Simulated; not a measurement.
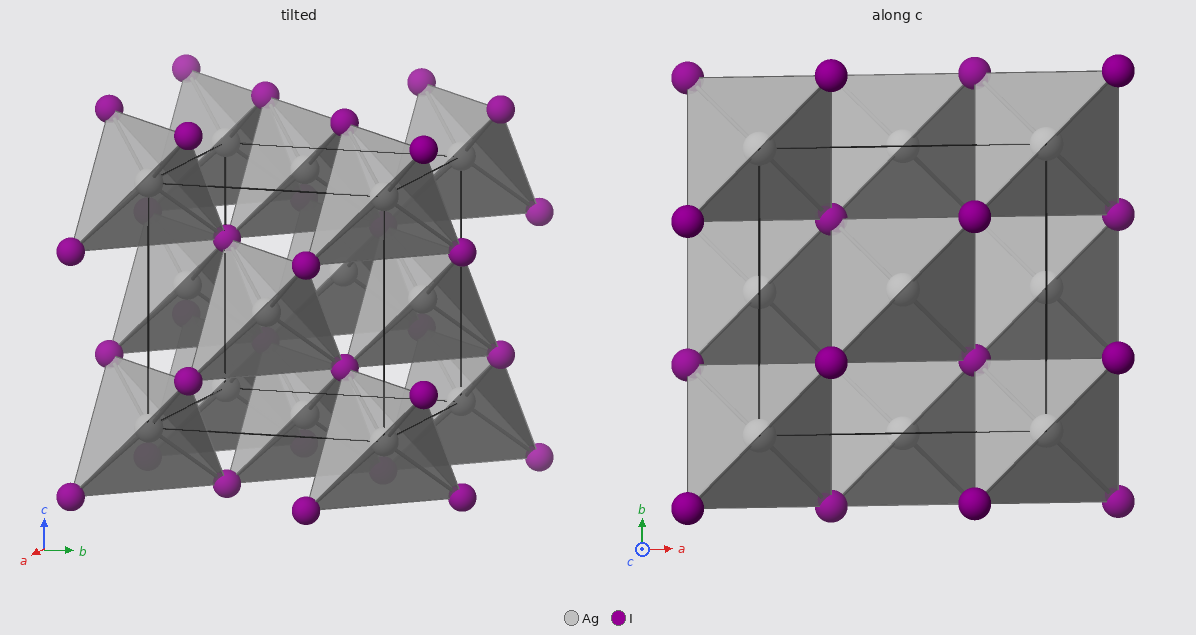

The image is a polyhedral drawing of a crystal, viewed slightly off an axis and along the c axis. Atoms at the boundary of the drawn cell (a repeat of the simulation cell) (the box) are drawn once for each face, edge or corner they touch. Some neighbours outside the box are added.

AgI, a = 6.577 Å, b = 6.577 Å, c = 6.577 Å, α = 90.00°, β = 90.00°, γ = 89.05°. Strictly the space group is Imm2 (No. 44, within 0.01 Å). It is a distorted form of a face-centred cubic structure, space group F-43m (No. 216) within 0.25 Å: zinc blende (sphalerite type). The structure comes from a structure type filled with these elements by a generator (whether the compound takes this form wasn't checked). The cell was then strained or its atoms displaced on purpose. The program was used for an electronic-structure calculation on it.

This one geometry was computed with an electronic-structure code (DFT, plane waves, PAW) at three levels of theory: HSE06, r2SCAN and PBE. It was relaxed with r2SCAN and then strained.

**How does the band gap change with the level of theory?**

PBE: a gap of 1.33 eV, direct; r2SCAN: a gap of 1.82 eV, direct; HSE06: a gap of 2.50 eV, direct.

**Collect the results in a table.**

| level | cutoff (eV) | k-mesh of the run's cell | gap (eV) | pressure (GPa) |
| --- | --- | --- | --- | --- |
| HSE06 | 420 | 4×4×4 | 2.50 | 0.6 |
| r2SCAN | 500 | 6×6×6 | 1.82 | 0.0 |
| PBE | 420 | 6×6×6 | 1.33 | 0.6 |

Gaps are taken on the k-mesh or band path of each run.

Wall times with 2 atoms in the input: PBE single point, 2 s; r2SCAN single point, 4.6 s; HSE06 single point, 19 s. They ran on 4 threads (processor not recorded). Each time covers all that its run computed. The program was a development build.
